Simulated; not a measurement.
Density-of-states calculation of Bi2Se3 (part 2 of 2)

Bi2Se3 (disordered cell, 20 atoms in the cell); DFT PBE, scalar-relativistic, plane waves, PAW, no spin polarisation; cutoff 420 eV, 2×3×3 k-mesh, Gaussian smearing of 0.1 eV. It belongs to a series of runs on one base structure; here: the last frame of the dynamics, relaxed in part.

Geometry of the input (Å; fractional positions):
```
9.3421  0.0744  -0.2706
0.0972  8.5584  -0.6304
-0.2376  -0.5901  8.7383
Bi 0.1437  0.9549  0.9375
Bi 0.3043  0.2813  0.1496
Bi 0.9064  0.1574  0.4954
Bi 0.9479  0.5394  0.4099
Bi 0.6591  0.7270  0.7526
Bi 0.4426  0.6115  0.0877
Bi 0.6812  0.3180  0.2354
Bi 0.3576  0.2514  0.6245
Se 0.3679  0.6710  0.7975
Se 0.6593  0.6441  0.4196
Se 0.6108  0.0583  0.8101
Se 0.5859  0.1215  0.4622
Se 0.0318  0.2573  0.0110
Se 0.2717  0.4683  0.4242
Se 0.6700  0.4608  0.9575
Se 0.9421  0.7516  0.9550
Se 0.0551  0.8888  0.6212
Se 0.2069  0.0066  0.4442
Se 0.5858  0.0193  0.0739
Se 0.9610  0.4246  0.6844
```

### Log, continued
```
  k-point 1: bands = ["-41.8626", "-41.8223", "-41.7745", "-41.7423", "-41.7215", "-41.6566", "-41.6292", "-41.6266", "-41.5416", "-41.5358", "-41.1789", "-41.1753", "-41.1637", "-41.1351", "-41.0380", "-41.0304", "-41.0163", "-41.0059", "-40.9896", "-40.9844", "-40.9741", "-40.9651", "-40.9562", "-40.9232", "-40.9098", "-40.8962", "-40.8789", "-40.8771", "-40.8758", "-40.8738", "-40.7862", "-40.7718", "-40.7658", "-40.7641", "-40.7413", "-40.7184", "-40.7097", "-40.7045", "-40.7010", "-40.6895",
      "-40.6854", "-40.6279", "-40.6239", "-40.6186", "-40.6025", "-40.5964", "-40.5857", "-40.5813", "-40.5737", "-40.5581", "-40.5431", "-40.5391", "-40.4590", "-40.4378", "-40.4187", "-40.3681", "-40.3449", "-40.2886", "-40.1943", "-40.1884", "-17.0142", "-16.9864", "-16.9731", "-16.9519", "-16.9369", "-16.9013", "-16.8884", "-16.8489", "-16.8392", "-16.8176", "-16.6486", "-16.6418", "-16.6298", "-16.6144", "-16.6125", "-16.6006", "-16.5923", "-16.5752", "-16.5552", "-16.5463",
      "-16.5448", "-16.5333", "-16.5242", "-16.5170", "-16.5020", "-16.4947", "-16.4822", "-16.4770", "-16.4739", "-16.4539", "-16.4502", "-16.4269", "-16.4003", "-16.3925", "-16.3691", "-16.3181", "-16.2868", "-16.2169", "-16.1978", "-16.1758", "-7.9946", "-7.4431", "-6.9964", "-6.7860", "-6.5965", "-6.3363", "-6.1780", "-6.1132", "-5.7098", "-5.5903", "-5.3889", "-4.8553", "-4.2449", "-4.0928", "-3.7553", "-3.6866", "-3.4297", "-3.2547", "-3.0408", "-2.8572",
      "1.6588", "1.9079", "2.1741", "2.3822", "2.5755", "2.6397", "2.6947", "2.8104", "2.9841", "3.0600", "3.1512", "3.3783", "3.4549", "3.5947", "3.7404", "3.8143", "3.9191", "4.0562", "4.2335", "4.3213", "4.4785", "4.6605", "4.7720", "4.8951", "4.9371", "5.0538", "5.0848", "5.2052", "5.3042", "5.3854", "5.4923", "5.6259", "5.6776", "5.9560", "6.0421", "6.3663", "7.2332", "7.3634", "7.5708", "7.7825",
      "7.8861", "8.0787", "8.1693", "8.2333", "8.3748", "8.5526"]
  k-point 2: bands = ["-41.8626", "-41.8223", "-41.7745", "-41.7423", "-41.7215", "-41.6566", "-41.6292", "-41.6266", "-41.5416", "-41.5358", "-41.1789", "-41.1753", "-41.1637", "-41.1351", "-41.0380", "-41.0304", "-41.0163", "-41.0059", "-40.9896", "-40.9844", "-40.9741", "-40.9651", "-40.9562", "-40.9232", "-40.9098", "-40.8962", "-40.8789", "-40.8771", "-40.8758", "-40.8738", "-40.7862", "-40.7718", "-40.7658", "-40.7641", "-40.7413", "-40.7184", "-40.7097", "-40.7045", "-40.7010", "-40.6895",
      "-40.6854", "-40.6279", "-40.6239", "-40.6186", "-40.6025", "-40.5964", "-40.5857", "-40.5813", "-40.5737", "-40.5581", "-40.5431", "-40.5391", "-40.4590", "-40.4378", "-40.4187", "-40.3681", "-40.3449", "-40.2886", "-40.1943", "-40.1884", "-17.0142", "-16.9864", "-16.9731", "-16.9519", "-16.9369", "-16.9013", "-16.8883", "-16.8489", "-16.8392", "-16.8176", "-16.6486", "-16.6418", "-16.6298", "-16.6144", "-16.6125", "-16.6007", "-16.5923", "-16.5752", "-16.5553", "-16.5463",
      "-16.5448", "-16.5333", "-16.5242", "-16.5169", "-16.5020", "-16.4948", "-16.4822", "-16.4773", "-16.4737", "-16.4538", "-16.4501", "-16.4271", "-16.4003", "-16.3925", "-16.3691", "-16.3180", "-16.2868", "-16.2169", "-16.1978", "-16.1758", "-7.9809", "-7.4407", "-7.1336", "-6.6846", "-6.5528", "-6.4494", "-6.0861", "-5.9568", "-5.7209", "-5.5805", "-5.4172", "-5.0217", "-4.4361", "-3.9455", "-3.8532", "-3.6821", "-3.3185", "-3.2859", "-3.0308", "-2.7333",
      "1.6787", "2.0740", "2.2680", "2.4168", "2.4674", "2.5758", "2.6950", "2.8572", "2.9613", "3.0811", "3.1808", "3.3558", "3.4199", "3.5097", "3.6387", "3.7692", "3.8895", "4.0522", "4.2132", "4.2630", "4.3954", "4.4972", "4.6672", "4.7896", "4.9663", "5.0538", "5.1172", "5.2242", "5.3410", "5.4236", "5.4626", "5.7335", "5.8170", "5.9994", "6.1183", "6.3318", "7.0230", "7.3478", "7.6303", "7.7727",
      "7.9138", "8.1214", "8.2208", "8.3329", "8.4999", "8.5861"]
  k-point 9: bands = ["-41.8626", "-41.8223", "-41.7745", "-41.7423", "-41.7215", "-41.6566", "-41.6292", "-41.6266", "-41.5416", "-41.5358", "-41.1789", "-41.1753", "-41.1637", "-41.1351", "-41.0380", "-41.0304", "-41.0163", "-41.0059", "-40.9896", "-40.9844", "-40.9741", "-40.9651", "-40.9562", "-40.9232", "-40.9098", "-40.8962", "-40.8789", "-40.8771", "-40.8758", "-40.8738", "-40.7862", "-40.7718", "-40.7658", "-40.7641", "-40.7413", "-40.7184", "-40.7097", "-40.7045", "-40.7010", "-40.6895",
      "-40.6854", "-40.6279", "-40.6239", "-40.6186", "-40.6025", "-40.5964", "-40.5857", "-40.5813", "-40.5737", "-40.5581", "-40.5431", "-40.5391", "-40.4590", "-40.4378", "-40.4187", "-40.3681", "-40.3449", "-40.2886", "-40.1943", "-40.1884", "-17.0142", "-16.9864", "-16.9731", "-16.9519", "-16.9369", "-16.9013", "-16.8883", "-16.8489", "-16.8392", "-16.8176", "-16.6486", "-16.6418", "-16.6298", "-16.6141", "-16.6128", "-16.6006", "-16.5924", "-16.5752", "-16.5551", "-16.5463",
      "-16.5448", "-16.5332", "-16.5242", "-16.5169", "-16.5020", "-16.4948", "-16.4822", "-16.4774", "-16.4738", "-16.4538", "-16.4503", "-16.4270", "-16.4002", "-16.3925", "-16.3691", "-16.3179", "-16.2869", "-16.2170", "-16.1978", "-16.1758", "-7.9371", "-7.4131", "-6.9897", "-6.9158", "-6.7124", "-6.3670", "-6.1561", "-6.0801", "-5.7010", "-5.5417", "-5.3668", "-4.8734", "-4.2098", "-3.8897", "-3.8269", "-3.6736", "-3.4224", "-3.2288", "-3.0650", "-2.8724",
      "1.5984", "1.6825", "2.0679", "2.3181", "2.4153", "2.5178", "2.5973", "2.8054", "2.9260", "3.0411", "3.2255", "3.3553", "3.5229", "3.6231", "3.7719", "3.9352", "4.0321", "4.2168", "4.2413", "4.3186", "4.4217", "4.5391", "4.6341", "4.8434", "5.0096", "5.1482", "5.2479", "5.3492", "5.3966", "5.5226", "5.7105", "5.7925", "5.8911", "5.9470", "6.1480", "6.4319", "7.1012", "7.3709", "7.4319", "7.6150",
      "7.7762", "7.9866", "8.1185", "8.2314", "8.4097", "8.5394"]
--- Löwdin populations: 20 sites ---
  site symbol       q [e]
     0     Bi     14.4179
     1     Bi     14.6685
     2     Bi     14.4283
     3     Bi     14.5115
     4     Bi     14.3075
     5     Bi     14.5210
     6     Bi     14.5253
     7     Bi     14.3306
     8     Se     16.3630
     9     Se     16.3919
    10     Se     16.1764
    11     Se     16.3402
    12     Se     16.3896
    13     Se     16.3332
    14     Se     16.3393
    15     Se     16.4150
    16     Se     16.1008
    17     Se     16.1679
    18     Se     16.2259
    19     Se     16.2118
  spilling = 0.002675 (of n_electrons = 312.000000)
```

### File populations.tsv
```
# site	symbol	l	j	q
# orbitals = lowdin
# n_electrons = 312.000000
# spilling = 0.002675
0	Bi	0_6S	-	1.918145
0	Bi	1_6P	-	2.502915
0	Bi	2_5D	-	9.996803
1	Bi	0_6S	-	1.931335
1	Bi	1_6P	-	2.740218
1	Bi	2_5D	-	9.996989
2	Bi	0_6S	-	1.954892
2	Bi	1_6P	-	2.475566
2	Bi	2_5D	-	9.997824
3	Bi	0_6S	-	1.941879
3	Bi	1_6P	-	2.571741
3	Bi	2_5D	-	9.997892
4	Bi	0_6S	-	1.961766
4	Bi	1_6P	-	2.347691
4	Bi	2_5D	-	9.998035
5	Bi	0_6S	-	1.927399
5	Bi	1_6P	-	2.596352
5	Bi	2_5D	-	9.997208
6	Bi	0_6S	-	1.955900
6	Bi	1_6P	-	2.571344
6	Bi	2_5D	-	9.998078
7	Bi	0_6S	-	1.941604
7	Bi	1_6P	-	2.391237
7	Bi	2_5D	-	9.997774
8	Se	0_4S	-	1.895405
8	Se	1_4P	-	4.467710
8	Se	2_3D	-	9.999868
9	Se	0_4S	-	1.898150
9	Se	1_4P	-	4.493866
9	Se	2_3D	-	9.999868
10	Se	0_4S	-	1.914498
10	Se	1_4P	-	4.262103
10	Se	2_3D	-	9.999847
11	Se	0_4S	-	1.897327
11	Se	1_4P	-	4.443015
11	Se	2_3D	-	9.999880
12	Se	0_4S	-	1.909993
12	Se	1_4P	-	4.479678
12	Se	2_3D	-	9.999881
13	Se	0_4S	-	1.887192
13	Se	1_4P	-	4.446151
13	Se	2_3D	-	9.999866
14	Se	0_4S	-	1.899761
14	Se	1_4P	-	4.439673
14	Se	2_3D	-	9.999875
15	Se	0_4S	-	1.910505
15	Se	1_4P	-	4.504585
15	Se	2_3D	-	9.999866
16	Se	0_4S	-	1.908760
16	Se	1_4P	-	4.192179
16	Se	2_3D	-	9.999846
17	Se	0_4S	-	1.906990
17	Se	1_4P	-	4.261039
17	Se	2_3D	-	9.999832
18	Se	0_4S	-	1.909693
18	Se	1_4P	-	4.316356
18	Se	2_3D	-	9.999839
19	Se	0_4S	-	1.914332
19	Se	1_4P	-	4.297617
19	Se	2_3D	-	9.999859
```

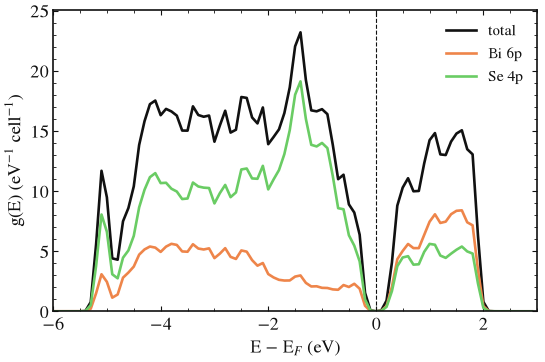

**Figure 1.** Density of states (projected on Löwdin-orthogonalised atomic shells), with energies from the Fermi level. There is a gap of 0.59 eV on the k-point mesh.

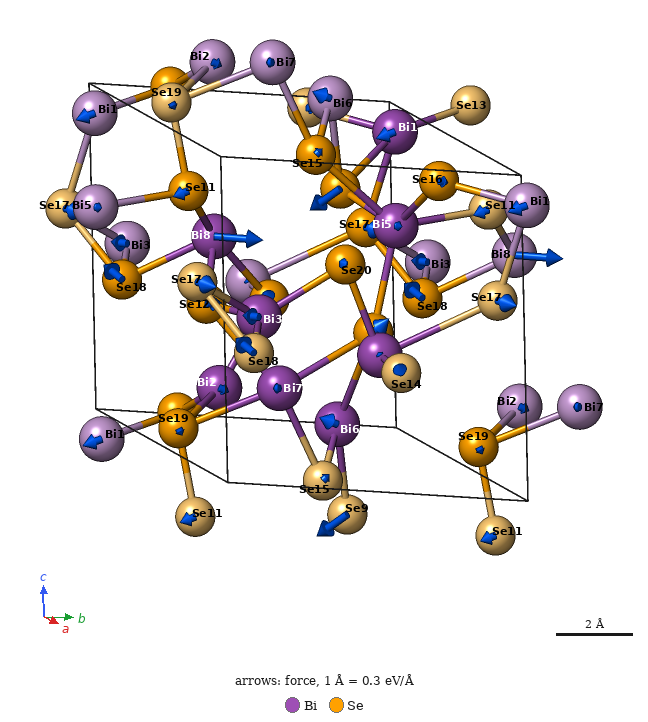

**Figure 2.** Forces on the atoms as blue arrows (ball-and-stick view of the cell of the calculation, seen slightly off an axis; neighbours outside the cell are drawn fainter; atoms are numbered from 1 in the order of the input); the smallest are left out. The largest act on Bi8 (0.40 eV/Å); Se9 (0.34 eV/Å); Se18 (0.28 eV/Å); Se17 (0.22 eV/Å), among others. The geometry is not a stationary point of this energy.

### Summary

- outcome: converged
- electrons treated: 312
- free energy: −164803.2978 eV
- Fermi energy: 6.734 eV
- gap on the k-point mesh: 0.59 eV
- pressure: 0.01 GPa
- largest force (length of the vector): 0.402 eV/Å
- hardware: 2 threads of Arm Neoverse N1, 98 GiB of memory available, shared host
- wall time: 3.6 min (CPU time 7.3 min)
- peak memory: 1.9 GiB

### Notes

Spin–orbit coupling is left out, which matters for Bi.
